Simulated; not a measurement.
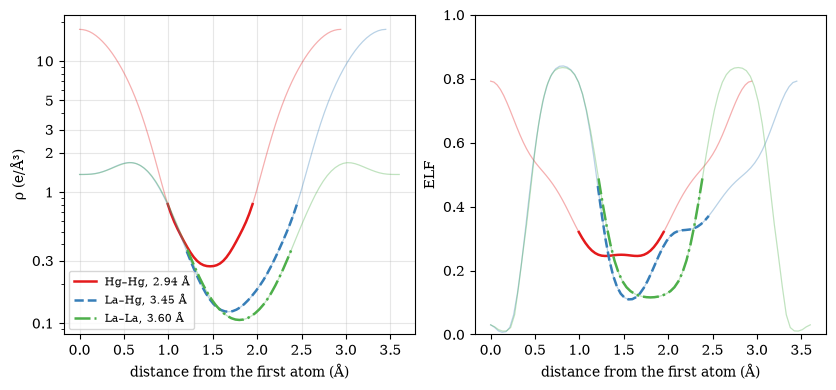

Figure 1: LaHg$_{2}$. Valence electron density and ELF along straight lines between neighbouring atoms. Thin, pale parts lie inside the atomic spheres.

Space group P6/mmm; a generated structure, not necessarily the stable one; built by placing these elements on a known structure type; computed without spin polarisation.

All numbers below come from DFT PBE, scalar-relativistic, plane waves, PAW.

The density is the valence pseudo-density of a PAW calculation; it isn't the true density close to the nuclei.

**What can be read from the curves?**

Hg–Hg (2.94 Å): ρ is about 0.27 e/Å³ halfway; the ELF is about 0.25 at the midpoint: no shared electron pair shows on this line.
La–Hg (3.45 Å): ρ at the midpoint is about 0.12 e/Å³; the ELF is about 0.15 at the midpoint; no shared electron pair shows on this line.
La–La (3.60 Å): the density is about 0.11 e/Å³ at the midpoint; the ELF is about 0.10 at the midpoint (no localised pair shows between them).

Cost: the PBE cell relaxation behind this (3 atoms in its input) needed 13 s on 4 threads of Arm Neoverse V2, with a peak memory of 0.51 GiB. The command was `dft run input.yaml --threads 4 --pin off --max-ram 10240MiB --backend cpu --events-out ev --progress --plain --runs-dir out`. The host was shared, and the program was a development build.
